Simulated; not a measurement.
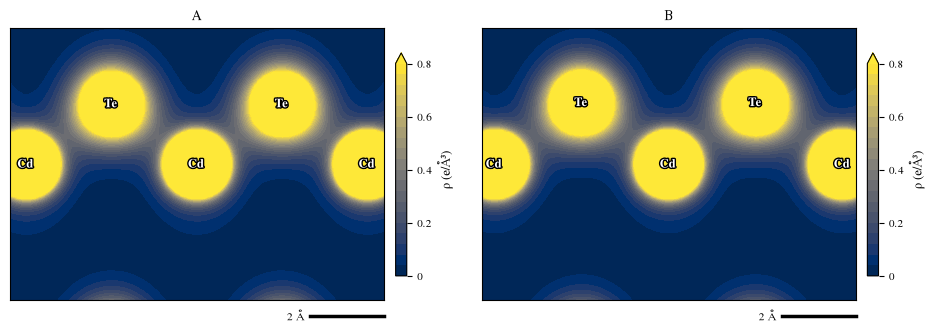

CdTe. The valence pseudo-density of two cells that differ in size, on the (11̄0) plane of each (indices in the axes of the calculation cell), at one length scale and on one colour scale; one has 35.3 and the other 37.4 Å³ an atom.

Theory: DFT, HSE06, plane waves, PAW.

In a PAW calculation such maps are meaningful between the atoms, not at the nuclei.

The larger cell:

```yaml
crystal:
  lattice:
    - [0.00000, 3.34555, 3.34555]
    - [3.34555, 0.00000, 3.34555]
    - [3.34555, 3.34555, 0.00000]
  atoms:
    - { symbol: Cd, position: [0.00000, 0.00000, 0.00000] }
    - { symbol: Te, position: [0.25000, 0.25000, 0.25000] }
```

The smaller cell: a = 4.639 Å, b = 4.639 Å, c = 4.639 Å, α = 60.00°, β = 60.00°, γ = 60.00°.

Question: Which panel shows the smaller cell, and what does the compression change?

Answer: Panel A is the smaller cell, by 6 % in volume. From the larger cell to the smaller, Cd–Te goes from 2.90 to 2.84 Å, and the density at its midpoint from 0.31 to 0.34 e/Å³; the pressure goes from −1.9 to 0.2 GPa; the Kohn–Sham gap goes from 1.3 eV to 1.5 eV.

Run times: of two timed runs behind this (HSE06 single point; inputs of 2 atoms), the shorter took 9 s of wall time and the longer 11 s, on 4 threads of AMD EPYC 9R45 (Zen 5). Launch command: `dft run input.yaml --threads 4 --pin off --max-ram 4608MiB --backend cpu --events-out ev --progress --plain --runs-dir out`. The hosts were shared, and the program was a development build.
